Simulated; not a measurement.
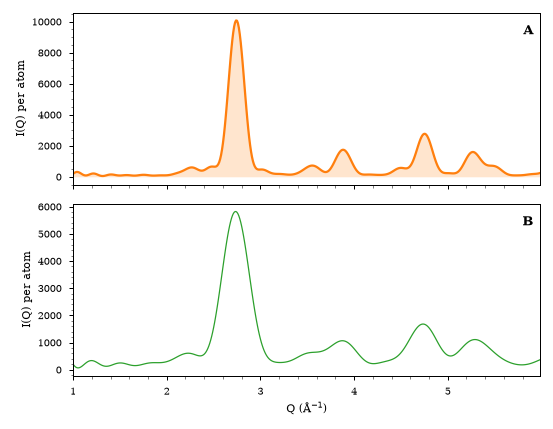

X-ray scattering of spheres cut from the crystal structure of InAg2 (P6_3/mmc, a = 4.579 Å, b = 4.579 Å, c = 5.580 Å, α = 90.00°, β = 90.00°, γ = 120.00°), calculated atom by atom with the Debye equation (B = 0.5 Å², no relaxation of the surface). Structure used: the end point of a relaxation (final pressure about 11 GPa) with the program, DFT, PAW plane waves, pbesol; the starting structure was generated, so it need not be a known form of this composition.

The spheres are 20 and 36 Å across. Which curve is which?

Answer. curve A: 36 Å (1429 atoms); curve B: 20 Å (271 atoms). Peak widths go roughly as 2π/D, so the largest sphere has the sharpest peaks.

Index the main peaks of the largest sphere.

Answer. Q ≈ 2.74 Å⁻¹: 110 + 102; Q ≈ 3.55 Å⁻¹: 112; Q ≈ 3.88 Å⁻¹: 202; Q ≈ 4.75 Å⁻¹: 300 + 212; Q ≈ 5.27 Å⁻¹: 114.

The run behind this (6 atoms in its input) took 37 s of wall time on 2 threads of Intel Xeon Platinum 8488C (Sapphire Rapids), with a peak memory of 0.61 GiB. The host was shared with other jobs. The program was a development build.
